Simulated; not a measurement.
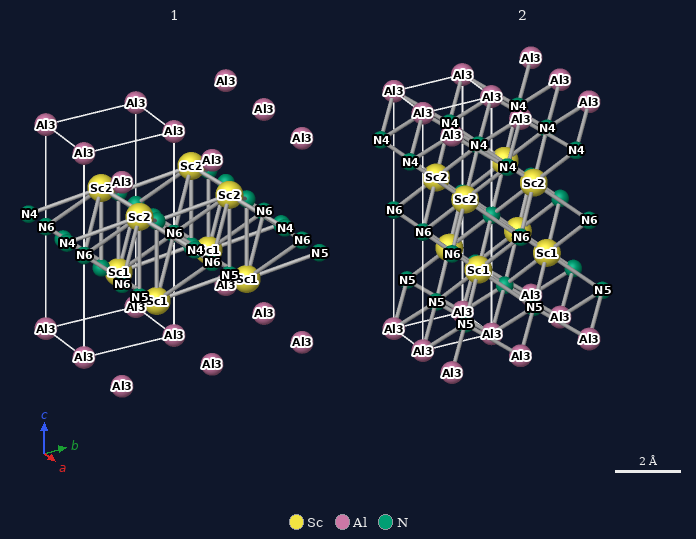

Two geometries of solid Sc2AlN3 (a generated structure, set up in P-3m1) (coarse preliminary run), drawn at one scale. One is the start of a relaxation, the other its converged end. Style: ball-and-stick. Shown: the cell of the calculation, repeated 2 × 2 × 1 with one cell outlined, slightly off an axis.

These are results of DFT PBE, scalar-relativistic, plane waves, PAW, not measurements. Settings: plane-wave cutoff 420 eV; k-point mesh 6 × 6 × 4; occupations gaussian; smearing width 0.1 eV; no spin polarisation; cell and atoms relaxed; force threshold 0.04 eV/Å; at most 70 steps.

**Which of the two is the end point?**

Structure 2 is the relaxed one. The largest moves relative to the cell, 1.55 Å, are those of N4 and N5. N4 goes along +c. Largest moves by element: N 1.55 Å, Sc 0.55 Å. Al stays in place. Cell: a = b 4.071 → 3.103 Å (−23.8 %), c 6.485 → 7.544 Å (+16.3 %). Volume −32.4 %. Among the contacts that change: Sc1–N4 2.541 → 3.958 Å, Al3–N4 3.295 → 2.121 Å, Sc1–Sc1 4.071 → 3.103 Å, Sc1–Sc2 3.982 → 3.192 Å. New near contacts form: Al3–N4 (3.29 → 2.12 Å), Al3–N5 (3.29 → 2.12 Å). Near contacts open: Sc1–N4 (2.54 → 3.96 Å), Sc2–N5 (2.54 → 3.96 Å). Among the angles between lasting bonds that change: N5–Sc1–N6 129.7° → 179.9°, N5–Sc1–N6 56.5° → 91.6°, Sc1–N5–Sc1 112.7° → 88.5°. The space group stays P-3m1 (No. 164). Over 13 accepted moves (15 points after the start) the energy falls by 2481 meV per atom. The largest force component goes from 4.1 to 0.0091 eV/Å. Pressure: −15.26 GPa at the start and −0.04 GPa at the end. The SCF was repeated twice at an unchanged geometry on a basis and grid sized afresh for the cell, which shifted the energy by 5.1 meV per atom at most.

Limits of the set-up: without a dispersion correction the spacing of layers or molecules that only dispersion holds together is unreliable.

Cost: the PBE cell relaxation behind this (6 atoms in its input) needed 55 s of wall time on one thread of Arm Neoverse V2, with a peak memory of 0.38 GiB. Command: `dft run input.yaml --threads 1 --pin off --max-ram 2560MiB --backend cpu --events-out ev --progress --plain --runs-dir out`. The host was shared with other jobs. The program was a development build.
